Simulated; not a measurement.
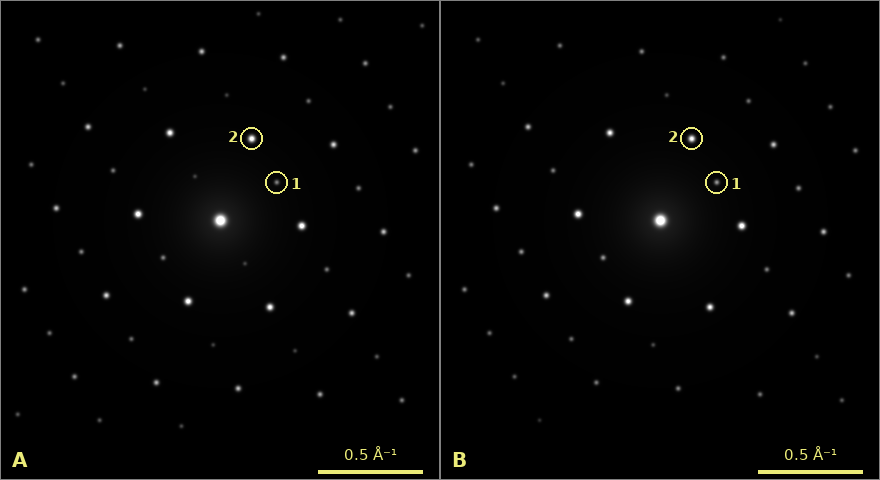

Kinematic electron diffraction patterns (300 kV, B = 0.5 Å², same scale) along [1-10] of the run's own cell, for the start and the end of one relaxation of Ge with DFT, PAW plane waves, pbesol, spin-orbit. k mesh 4×4×5. The start is a generated model structure, and the relaxation ends in the nearest stationary point of its symmetry, not necessarily the ground state. Spot 1 is -1 -1 0 and spot 2 is -1 -1 -1 in both.

Start structure:

```
Ge
1.0
     4.37304   -0.04823   -0.07936
    -0.04823    4.29832   -0.11644
    -0.07610   -0.11166    4.11215
Ge
4
Direct
  0.00943 0.54985 0.47357
  0.51321 0.03488 0.49748
  0.98949 0.97263 0.97836
  0.48691 0.54270 0.02111
```

Which pattern belongs to the start structure, and which to the relaxed one?

A is the start: its cell gives d(1) = 3.027 Å, d(2) = 2.364 Å and an angle of 35.1°. The spot positions hardly differ, so the intensities decide: those computed from the start structure match A, and B is the relaxed structure.

Name reflections whose intensity changes strongly on relaxation.

2 2 2 goes from 15 to 4.1 % of the strongest spot; 1 1 3 goes from 18 to 5.3 % of the strongest spot.

Summarise the relaxation behind the change.

The cell was held fixed; with the mean shift removed, the atoms moved by up to 0.33 Å relative to the cell (Ge most); the space group went from P1 (No. 1) to P-1 (No. 2); the free energy fell by 30 meV an atom.

Run time: the run behind this (4 atoms in its input) took 5.2 min of wall time on 2 threads (processor not recorded). Command: `dft run input.yaml --threads 2 --pin off --max-ram 3584MiB --backend cpu --events-out ev --progress --plain --runs-dir out`. The program was a development build.
